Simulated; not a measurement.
System: Al3InAs4.

Input file:

```
crystal:
  lattice:
    - [1.9636946895, 1.1337396576, 12.8268]
    - [-1.9636946895, 1.1337396576, 12.8268]
    - [0.0, -2.2674793152, 12.8268]
  atoms:
    - { symbol: Al, position: [1.0, 0.0, 0.0] }
    - { symbol: Al, position: [0.25, 0.25, 0.25] }
    - { symbol: Al, position: [0.5, 0.5, 0.5] }
    - { symbol: In, position: [0.75, 0.75, 0.75] }
    - { symbol: As, position: [0.3125, 0.3125, 0.3125] }
    - { symbol: As, position: [0.5625, 0.5625, 0.5625] }
    - { symbol: As, position: [0.8125, 0.8125, 0.8125] }
    - { symbol: As, position: [0.0625, 0.0625, 0.0625] }
kpoints:
  mp_grid: { grid: [8, 8, 8] }
hamiltonian:
  xc: pbe
scf:
  occupations: { method: fermi_dirac, width: 0.02 }
relax:
  f_tol: 0.005
  cell: {}
output:
  write_density: true
  write_potential: true
  elf: true
  volumetric_format: npy
```

Launched as:

```sh
dft run input.yaml --threads 2 --pin off --max-ram 20275MiB --backend cpu --events-out ev --progress --plain --runs-dir out
```

Below, planes, directions and counts refer to the conventional cell (a = 4.13 Å, b = 4.13 Å, c = 40.52 Å, α = 90.00°, β = 90.00°, γ = 120.00°).

The fields are those of the relaxed geometry.

Space group R3m; started from the ordered alloy on zincblende lattice prototype, which need not be the ambient phase.

Level of theory: DFT, PBE, plane waves, PAW.

What can the converged valence pseudo-density and electron localisation function tell about the bonding?

Al–As (2.46 Å): ρ at the midpoint is about 0.47 e/Å³; the ELF peaks at about 0.90 between the atoms: a shared electron pair.
In–As (2.60 Å): the density is about 0.43 e/Å³ at the midpoint; the ELF peaks at about 0.75 between the atoms.
Al–As (2.51 Å): ρ at the midpoint is about 0.45 e/Å³; the ELF peaks at about 0.90 between the atoms (a covalent bond).
In–As (2.67 Å): the density is about 0.39 e/Å³ at the midpoint; the ELF peaks at about 0.75 between the atoms.

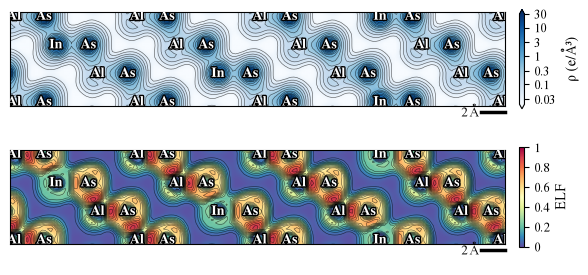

Computed valence pseudo-density and electron localisation function on the (110) plane of the conventional cell, in this order. 

Core electrons are frozen (PAW), and the valence fields are smoothed inside the atomic spheres.

The PBE relaxation behind this (8 atoms in its input) took 2.5 min of wall time on 2 threads of AMD EPYC 7R13 (Zen 3), with a peak memory of 0.99 GiB. The host was shared, so the time is rough. The program was a development build.
